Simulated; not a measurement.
Run report: AlP, single-point calculation

The run: single-point calculation of AlP (P6₃mc, 4 atoms in the cell). Method and program: DFT, PBE, plane waves, PAW.

The structure was built on a prototype by a generator. The run did not end well. The geometry comes from this level: r2SCAN. Figures and captions count atoms from 1; the log counts them from 0 in places.

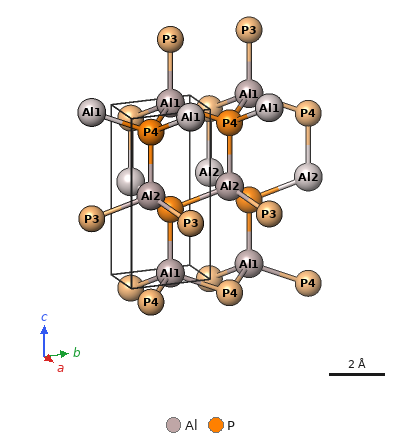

The structure as given in the input (ball-and-stick view of the cell of the calculation, repeated 1 × 2 × 1, seen slightly off an axis; neighbours outside the cell are drawn fainter; atoms are numbered from 1 in the order of the input).

### The input
```yaml
crystal:
  lattice:
    - [3.8665674763, 0.0, 0.0]
    - [-1.9332837382, 3.3485456599, 0.0]
    - [0.0, 0.0, 6.3521130789]
  atoms:
    - { symbol: Al, position: [0.3333333333, 0.6666666667, 0.0001639891] }
    - { symbol: Al, position: [0.6666666667, 0.3333333333, 0.5001639891] }
    - { symbol: P, position: [0.3333333333, 0.6666666667, 0.3748360109] }
    - { symbol: P, position: [0.6666666667, 0.3333333333, 0.8748360109] }
kpoints:
  mp_grid: { grid: [12, 12, 4] }
hamiltonian:
  xc: pbe
scf:
  occupations: { method: fixed }
output:
  optics:
    e_range: [0.5, 15]
    de: 0.05
    sigma: 0.03
    scissors: -5.0
    scheme: gaussian
    bands: { spectra_wanted_up_to: 15 }
  write_density: true
  write_potential: true
  elf: true
  volumetric_format: npy
```

Hardware: 4 threads of Arm Neoverse V2, 24 GiB of memory available, shared host.

Command:
```bash
dft run input.yaml --threads 4 --pin off --max-ram 3686MiB --backend cpu --events-out ev --progress --plain --runs-dir out
```

### Output
```
Engine: dft, aarch64-unknown-linux-gnu
Pseudopotentials: kind: paw
Pseudopotential: Al, paw, valence charge 3, recommended cutoff 420 eV (normal), Al.paw
Pseudopotential: P, paw, valence charge 5, recommended cutoff 420 eV (normal), P.paw
Functional definition: PBE
  parameter kappa = 0.804
  parameter beta = 0.06672455060314922
  exchange = pbe_x(kappa = kappa, mu = beta*pi^2/3)
  correlation = pbe_c(beta = beta)
Crystal: 4 atoms, lattice volume = 82.243 Å³
Basis set: ecut = 420 eV, 1641 PW (Γ)
Bands: 12, of which v1, the nominal top of the filled ones, is band 8 counted from 1 (7 counted from 0)
Symmetry: 12 space group operations
Space group: P63mc (ITA 186), of the structure as read, at distance tolerance 4.3e-5 Å
k-points: 57 of 576 (time reversal used)
Non-local potential: Al, projectors of the file, l = 0: 2, l = 1: 2, l = 2: 1
Non-local potential: P, projectors of the file, l = 0: 2, l = 1: 2, l = 2: 2
PAW form: soft (Blöchl's): semilocal exchange-correlation on the pseudo side does not see the compensation charge
PAW one-centre angular grid: Al, 110 points (default); XC on 64 Gauss nodes
PAW one-centre angular grid: P, 110 points (default); XC on 64 Gauss nodes
Initial density: superposition of atomic densities (neutral atoms: chi_scale 0, normalization atom), corrected by the library's trained network
Initial wavefunctions: pseudopotential atomic-orbital guess
Functional: x = pbe(κ = 0.804, μ = 0.2195149727645171), c = pbe(β = 0.06672455060314922)
SCF iter   1: F=—  HF=-2588.868026 eV  |F-HF|=—  |Δ(HF+E_count)|=         —  Δρ=1.17e-3  dr2=1.79e-3  ethr=1.77e-3  ⟨swp⟩=5.6  Hψ=4386  notcnv=0  defer=99
preconditioner: auto → none  [insulator: Δε(μ)=1.936 eV  Ē_g=8.442 eV  n_scr=10 (ndim 8)  ℏωp=16.4 eV  f_vac=0.000  ε∞_Penn≈4.8]
SCF iter   2: F=—  HF=-2588.867650 eV  |F-HF|=—  |Δ(HF+E_count)|=   3.77e-4  Δρ=3.67e-4  dr2=6.95e-5  ethr=1.12e-5  ⟨swp⟩=3.1  Hψ=1809  notcnv=0  defer=112
SCF iter   3: F=—  HF=-2588.867748 eV  |F-HF|=—  |Δ(HF+E_count)|=   9.81e-5  Δρ=1.70e-4  dr2=1.51e-5  ethr=4.34e-7  ⟨swp⟩=2.6  Hψ=1124  notcnv=0  defer=108
SCF iter   4: F=—  HF=-2588.867780 eV  |F-HF|=—  |Δ(HF+E_count)|=   3.25e-5  Δρ=1.35e-5  dr2=1.02e-7  ethr=9.42e-8  ⟨swp⟩=2.1  Hψ=1107  notcnv=0  defer=103
SCF iter   5: F=—  HF=-2588.867781 eV  |F-HF|=—  |Δ(HF+E_count)|=   9.54e-7  Δρ=3.48e-6  dr2=6.79e-9  ethr=6.37e-10  ⟨swp⟩=2.0  Hψ=1148  notcnv=0  defer=100
SCF iter   6: F=—  HF=-2588.867781 eV  |F-HF|=—  |Δ(HF+E_count)|=   1.10e-8  Δρ=3.78e-7  dr2=8.83e-11  ethr=4.25e-11  ⟨swp⟩=2.2  Hψ=1154  notcnv=0  defer=100
SCF iter   7: F=-2588.867781 eV  HF=-2588.867781 eV  |F-HF|=0.00e0  |Δ(HF+E_count)|=  1.82e-10  Δρ=5.25e-8  dr2=2.53e-12  ethr=1.00e-12  ⟨swp⟩=7.7  Hψ=4061  notcnv=0
SCF 1 converged in 7 iterations: F = -2588.867781 eV  dr2 = 2.53e-12
  greatest PAW one-centre occupation: 0.780 electrons in one spin orbital (limit 2), on the P atom at site 3 (counted from 0), in its partial waves of l = 0
```

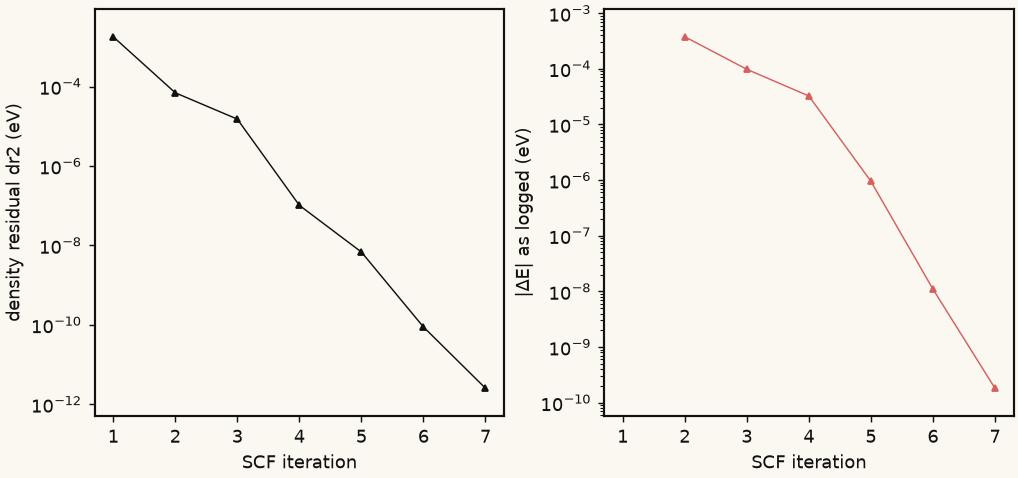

Convergence of the self-consistent field: density residual dr2 and size of the energy change against the SCF iteration. The residual falls at every step. The field converged; the run failed or was cut off later.

```
NSCF: frozen V_eff on 57 k-points
WARN: output.optics: the band pass at 43 bands failed: optics analysis refused: output.optics.scissors = -5 eV cannot be applied: the least direct gap is 2.408580 eV, at k = (0.000000, 0.000000, 0.000000) in fractional coordinates (k-point 0, solve channel 0, both counted from 0), and the shift would move that transition to zero photon energy or below. Give a shift above -2.408580 eV, or none. The run goes on with spectra that are summed over 12 bands without it; where that sum gives spectra that were to be completed, the notice optics_band_completion says what they give
WARN: output.optics: not made: optics analysis refused: output.optics.scissors = -5 eV cannot be applied: the least direct gap is 2.408580 eV, at k = (0.000000, 0.000000, 0.000000) in fractional coordinates (k-point 0, solve channel 0, both counted from 0), and the shift would move that transition to zero photon energy or below. Give a shift above -2.408580 eV, or none. The run goes on to what it still can, and will not end as completed
SCF converged after 7 iterations
Free energy (F): -2588.867781 eV
Harris-Foulkes:  -2588.867781 eV  (|F-HF|=0.00e0)
Internal energy: -2588.867781 eV  (E = F + TS)
E sigma→0 (E₀):  -2588.867781 eV
Fermi energy:    5.047346 eV
--- Per-component energies (eV) ---
  E_band       = 8.467023
  E_kinetic    = 187.254374
  E_local      = -167.152722  (includes V_loc(G=0)·N_el)
  E_nonlocal   = 89.124128
  E_hartree    = 50.946409
  E_xc         = -202.956785
  E_vxc        = -179.965955  (∫ρ·V_xc dr)
  E_paw        = -2073.772758  (= ΣΔE_a)
  E_vpaw       = -22.685621  (= ΣTr[D̂ρ^β])
  E_aug_tail   = 0.000002  (compensation charges beyond the density's cutoff)
  E_ewald      = -472.310430
  E_smearing   = -0.000000  (= −TS)
  E_closure    = -0.000000  (closes the sum)
  Σ components = -2588.867781   (vs F -2588.867781, Δ=0.00e0)
--- Band table (eV; the first three rows and the last of 57) ---
  k-point 0: bands = ["-6.5076", "-4.8548", "-0.5480", "4.1271", "4.1271", "4.9262", "5.0473", "5.0473", "7.4559", "8.2824", "9.2889", "9.2889"]
  k-point 1: bands = ["-6.3372", "-5.2166", "0.1513", "3.7012", "4.2411", "4.2411", "4.8870", "4.8870", "7.6705", "8.9468", "9.3973", "9.3973"]
  k-point 2: bands = ["-5.8583", "-5.8583", "1.7699", "1.7699", "4.5414", "4.5414", "4.5414", "4.5414", "8.2722", "8.2722", "9.7996", "9.7996"]
  k-point 56: bands = ["-4.3295", "-4.3295", "-0.1878", "-0.1878", "1.6231", "1.6231", "3.8146", "3.8146", "8.1399", "8.1399", "9.7624", "9.7624"]
Error: optics analysis refused: output.optics.scissors = -5 eV cannot be applied: the least direct gap is 2.408580 eV, at k = (0.000000, 0.000000, 0.000000) in fractional coordinates (k-point 0, solve channel 0, both counted from 0), and the shift would move that transition to zero photon energy or below. Give a shift above -2.408580 eV, or none
```

### File rho_z.tsv
```
# z_ang	rho[e/angstrom^3]
# format = dft-planar-average/11
# lattice	3.866567476	0.000000000	0.000000000
# lattice	-1.933283738	3.348545660	0.000000000
# lattice	0.000000000	0.000000000	6.352113079
# sites	4
# site	13	-0.000000000	2.232363773	0.001041677
# site	13	1.933283738	1.116181887	3.177098217
# site	15	-0.000000000	2.232363773	2.381000727
# site	15	1.933283738	1.116181887	5.557057267
0.000000	2.225878e-1
0.141158	1.814284e-1
0.282316	1.468478e-1
0.423474	1.218986e-1
0.564632	1.065844e-1
0.705790	9.882690e-2
0.846948	9.632263e-2
0.988106	9.815834e-2
1.129265	1.047542e-1
1.270423	1.170964e-1
1.411581	1.360127e-1
1.552739	1.610416e-1
1.693897	1.891574e-1
1.835055	2.150494e-1
1.976213	2.353389e-1
2.117371	2.522619e-1
2.258529	2.702828e-1
2.399687	2.897255e-1
2.540845	3.060680e-1
2.682003	3.133359e-1
2.823161	3.059639e-1
2.964319	2.814439e-1
3.105478	2.437091e-1
3.246636	2.015118e-1
3.387794	1.630467e-1
3.528952	1.331047e-1
3.670110	1.131363e-1
3.811268	1.019252e-1
3.952426	9.701561e-2
4.093584	9.669274e-2
4.234742	1.008059e-1
4.375900	1.101402e-1
4.517058	1.257161e-1
4.658216	1.478792e-1
4.799374	1.750224e-1
4.940532	2.027066e-1
5.081690	2.258852e-1
5.222849	2.439081e-1
5.364007	2.609708e-1
5.505165	2.800360e-1
5.646323	2.986547e-1
5.787481	3.112095e-1
5.928639	3.117593e-1
6.069797	2.957675e-1
6.210955	2.637317e-1
```

### File v_z.tsv
```
# z_ang	v_es[eV]	v_tot[eV]
# format = dft-planar-average/11
# xc	pbe
# density_cutoff_ev	1680
# datasets	Al=:simpson_from_first_knot:soft	P=:simpson_from_first_knot:soft
# lattice	3.866567476	0.000000000	0.000000000
# lattice	-1.933283738	3.348545660	0.000000000
# lattice	0.000000000	0.000000000	6.352113079
# sites	4
# site	13	-0.000000000	2.232363773	0.001041677
# site	13	1.933283738	1.116181887	3.177098217
# site	15	-0.000000000	2.232363773	2.381000727
# site	15	1.933283738	1.116181887	5.557057267
0.000000	1.017798e0	-9.522220e0
0.141158	1.904595e0	-8.057174e0
0.282316	2.520996e0	-6.713938e0
0.423474	3.133977e0	-5.299606e0
0.564632	3.947387e0	-3.750593e0
0.705790	5.038649e0	-2.230361e0
0.846948	6.216323e0	-8.278930e-1
0.988106	7.162078e0	2.248755e-1
1.129265	7.705936e0	6.729805e-1
1.270423	7.845733e0	6.432136e-1
1.411581	7.571218e0	1.021225e-1
1.552739	6.778543e0	-1.113079e0
1.693897	5.287832e0	-3.124355e0
1.835055	3.181262e0	-5.769513e0
1.976213	8.542577e-1	-8.640645e0
2.117371	-1.266970e0	-1.131868e1
2.258529	-2.977857e0	-1.350480e1
2.399687	-4.188600e0	-1.502760e1
2.540845	-4.683259e0	-1.569387e1
2.682003	-4.239836e0	-1.536231e1
2.823161	-2.934857e0	-1.409266e1
2.964319	-1.205351e0	-1.225608e1
3.105478	3.916546e-1	-1.036645e1
3.246636	1.514236e0	-8.759706e0
3.387794	2.227590e0	-7.384062e0
3.528952	2.814525e0	-6.024994e0
3.670110	3.505045e0	-4.534740e0
3.811268	4.464298e0	-2.977311e0
3.952426	5.636867e0	-1.509483e0
4.093584	6.734863e0	-2.315212e-1
4.234742	7.485573e0	5.197364e-1
4.375900	7.826005e0	7.126622e-1
4.517058	7.763017e0	4.469332e-1
4.658216	7.252495e0	-4.108667e-1
4.799374	6.124833e0	-2.019885e0
4.940532	4.291389e0	-4.391437e0
5.081690	2.015477e0	-7.203905e0
5.222849	-2.510636e-1	-1.002718e1
5.364007	-2.178110e0	-1.248447e1
5.505165	-3.655570e0	-1.436059e1
5.646323	-4.543152e0	-1.547951e1
5.787481	-4.583516e0	-1.565585e1
5.928639	-3.674480e0	-1.482848e1
6.069797	-2.087048e0	-1.321274e1
6.210955	-3.603804e-1	-1.128888e1
```

### What the run reported

```json
{"quantity": "outcome", "value": "ended with an error"}
{"quantity": "space group (tolerance 0.01 Å)", "value": "P6₃mc (186)"}
{"quantity": "electrons treated", "value": "16"}
{"quantity": "free energy", "value": "−2588.8678 eV"}
{"quantity": "Fermi energy", "value": "5.047 eV"}
{"quantity": "gap on the k-point mesh", "value": "1.95 eV"}
{"quantity": "wall time", "value": "5.4 s (CPU time 20 s)"}
{"quantity": "peak memory", "value": "0.41 GiB"}
```

### Diagnosis

Some settings of this run were drawn to be unusual or wrong. The run ended with an error: “optics analysis refused: output.optics.scissors = -5 eV cannot be applied: the least direct gap is 2.408580 eV, at k = (0.000000, 0.000000, 0.000000) in fractional coordinates (k-point 0, solve channel 0, both counted from 0), and the shift would move that transition to zero photon energy or below …” Notes on the run: an analysis step after the SCF failed.
